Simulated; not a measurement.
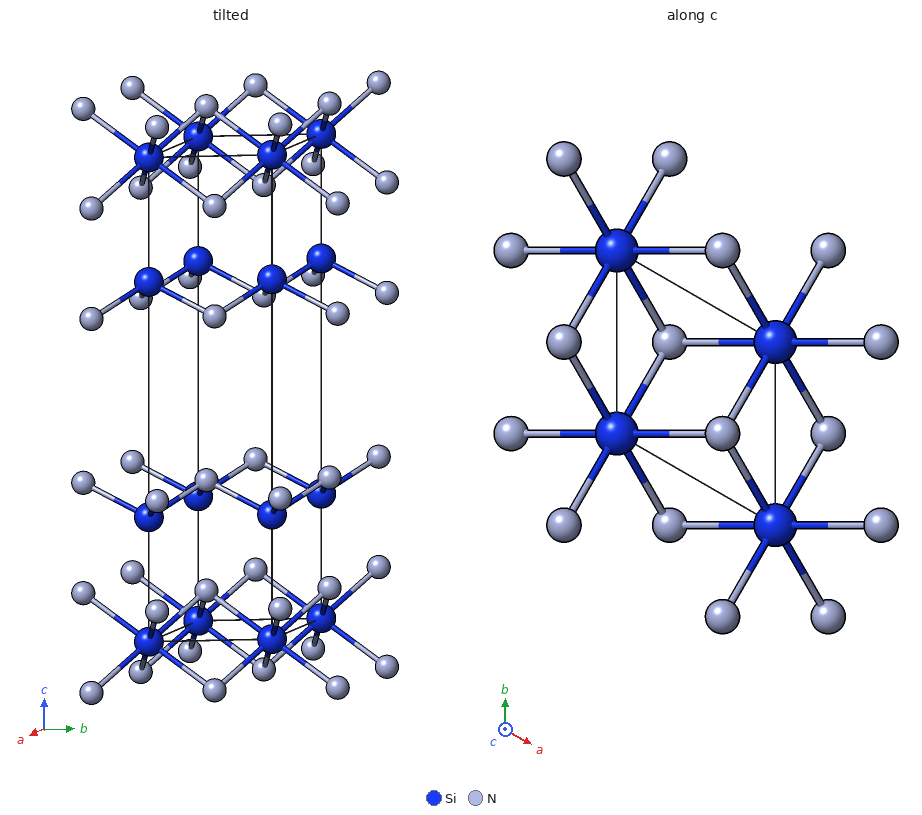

Structure drawing (ball-and-stick), viewed slightly off an axis and along the c axis. The edges of the conventional unit cell are marked. A few atoms beyond the faces are included. Cell: a = 2.81 Å, b = 2.81 Å, c = 11.16 Å, α = 90.00°, β = 90.00°, γ = 120.00°.

The structure comes from a structure type filled with these elements by a generator (whether the compound takes this form wasn't checked). Earlier steps of the study, as a rule a relaxation of our own, may have changed the cell and positions, so they can lie some per cent off the listed ones. It was run through an electronic-structure code as a DFT input.

Q: State composition, symmetry and coordination.

A: The material is Si₃N₄. It is primitive hexagonal, space group P-3m1 (No. 164). One cell contains 3 Si, 4 N, 7 atoms in all. N is coordinated by three Si in a trigonal pyramidal arrangement at about 1.8 to 1.9 Å. Si takes two kinds of site: 2c with three N in a trigonal pyramidal arrangement at about 1.8 Å; 1a with six N in a distorted octahedral arrangement at about 1.9 Å. The contacts within bonding distance build SiN and SiN2 layers parallel to (001).

Theory: DFT PBE, scalar-relativistic, plane waves, PAW. Numerical settings: a basis cut at 420 eV, a 12×12×4 grid in reciprocal space, Gaussian smearing of 0.02 eV, no spin polarisation.

Q: Is the electronic structure metallic or gapped?

A: A semiconductor at this level, with a gap of 0.92 eV, indirect.

Q: Predict the Bader charges.

A: Si +2.80 to +3.07 e; N -2.26 to -2.08 e.

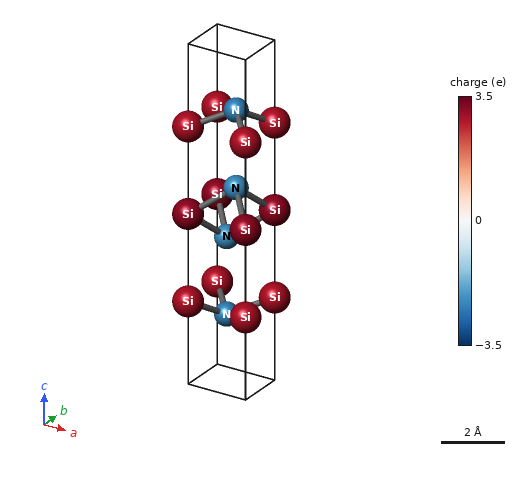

The atoms coloured by those charges. The run's cell of 7 atoms is drawn, so axes and origin can differ from the first picture.

Q: Are forces and stress small enough to call this relaxed?

A: Yes. All forces vanish to within 0.01 eV/Å. The pressure is 0.0 GPa, close to zero.

The PBE single point behind this (7 atoms in its input) took 2.1 min of wall time on one thread of Intel Xeon Platinum 8375C (Ice Lake), with a peak memory of 0.54 GiB. Launch command: `dft run input.yaml --threads 1 --pin off --max-ram 2560MiB --backend cpu --events-out ev --progress --plain --runs-dir out`. The host was shared, so the time is rough. The program was a development build.
